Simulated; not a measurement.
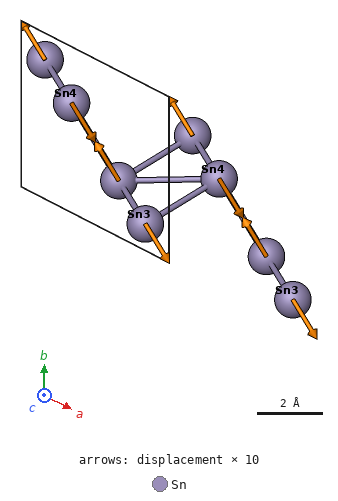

This is a relaxation of a crystal of Sn (built on the alpha-gallium_64 type). The starting structure is drawn; orange arrows show the displacements (the part carried along by the change of the cell is left out), 10 times their true length.

A ball-and-stick model of the cell of the calculation, repeated 2 × 1 × 1 with one cell outlined, seen along the c axis.

Case: alpha-gallium type (Cmce, No. 64).

These are results of DFT PBEsol, scalar-relativistic, plane waves, PAW, not measurements. Settings: plane-wave cutoff 420 eV; k-point mesh 10 × 10 × 10; occupations gaussian; smearing width 0.1 eV; no spin polarisation; cell and atoms relaxed; force threshold 0.01 eV/Å; at most 80 steps.

Question: Describe the change and its energy.

Answer: The energy falls by 35.4 meV per atom in 16 accepted moves (21 points after the start). The largest force component goes from 0.034 to 0.0025 eV/Å. The pressure goes from 0.06 to 0.01 GPa. The line search rejected the trial steps at points 5, 14, 17 of the run, counted from 0. The SCF was repeated twice at an unchanged geometry on a basis and grid sized afresh for the cell, which shifted the energy by 0.7 meV per atom at most. The largest moves relative to the cell, 0.16 Å, are those of Sn atoms. The drawn cell changes as follows: a = b 5.138 → 5.723 Å (+11.4 %), c 5.314 → 4.369 Å (−17.8 %), γ 117.2° → 124.4°; the volume changes by −5.4 %. Among the contacts that change: Sn–Sn 3.260 → 3.475 Å, Sn–Sn 3.151 → 3.047 Å, Sn–Sn 2.986 → 3.042 Å, Sn–Sn 3.086 → 3.034 Å. Among the angles between lasting bonds that change: Sn–Sn–Sn 118.8° → 92.1°, Sn–Sn–Sn 101.1° → 120.3°, Sn–Sn–Sn 140.1° → 147.6°. The space group stays Cmce (No. 64).

Timing: the PBEsol cell relaxation behind this (4 atoms in its input) took 18 min of wall time on one thread (processor not recorded). The program was a development build.
